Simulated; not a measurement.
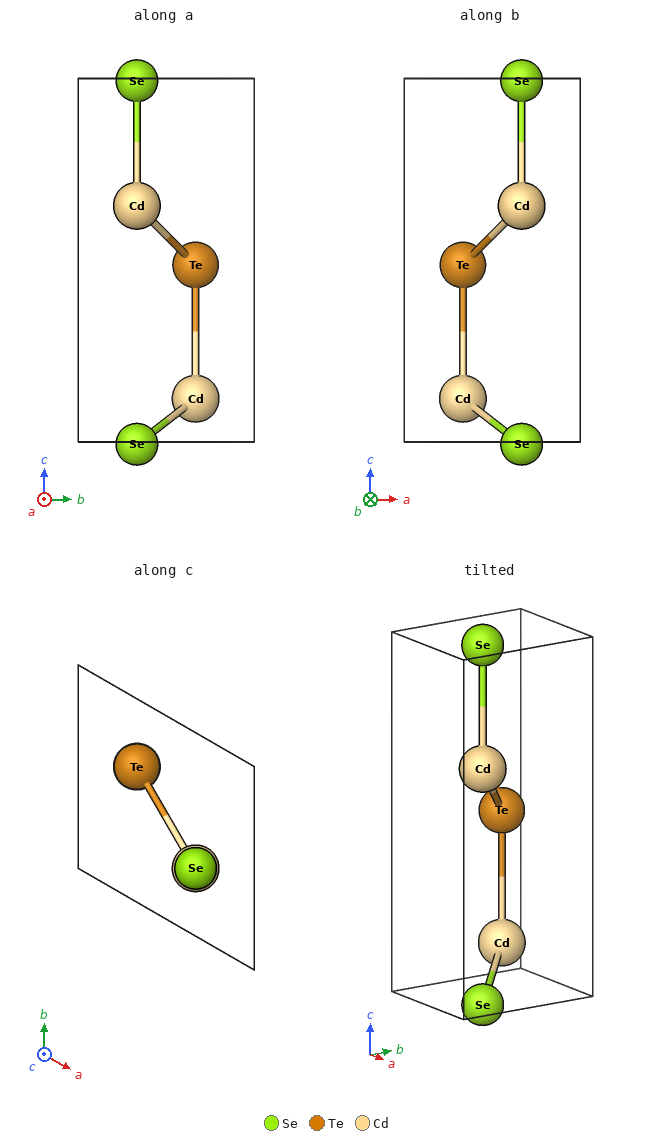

View along the a axis, along the b axis, along the c axis and slightly off an axis, drawn as a ball-and-stick model. The edges of the conventional unit cell are marked.

Lattice parameters: a = 4.2721 Å, b = 4.2721 Å, c = 7.6351 Å, α = 90.000°, β = 90.000°, γ = 120.000°.

### Express the structure as a CIF in P1 with every atom of the cell, with free fractional coordinates to two decimals.

```cif
data_structure
_symmetry_space_group_name_H-M 'P 1'
_symmetry_Int_Tables_number 1
_cell_length_a 4.2721
_cell_length_b 4.2721
_cell_length_c 7.6351
_cell_angle_alpha 90.000
_cell_angle_beta 90.000
_cell_angle_gamma 120.000
_cell_volume 120.68
loop_
_atom_site_label
_atom_site_type_symbol
_atom_site_fract_x
_atom_site_fract_y
_atom_site_fract_z
_atom_site_occupancy
Se1 Se 0.6667 0.3333 0.99 1
Te1 Te 0.3333 0.6667 0.49 1
Cd1 Cd 0.6667 0.3333 0.65 1
Cd2 Cd 0.3333 0.6667 0.12 1
```

The initial geometry was a structure type filled with these elements by a generator (whether the compound takes this form wasn't checked). The cell was then strained or its atoms displaced on purpose. It was run through an electronic-structure code as a DFT input.

Cost: the r2SCAN single point behind this (4 atoms in its input) needed 9.5 s of wall time on 4 threads (processor not recorded). The command was `dft run input.yaml --threads 4 --pin off --max-ram 3686MiB --backend cpu --events-out ev --progress --plain --runs-dir out`. The program was a development build.
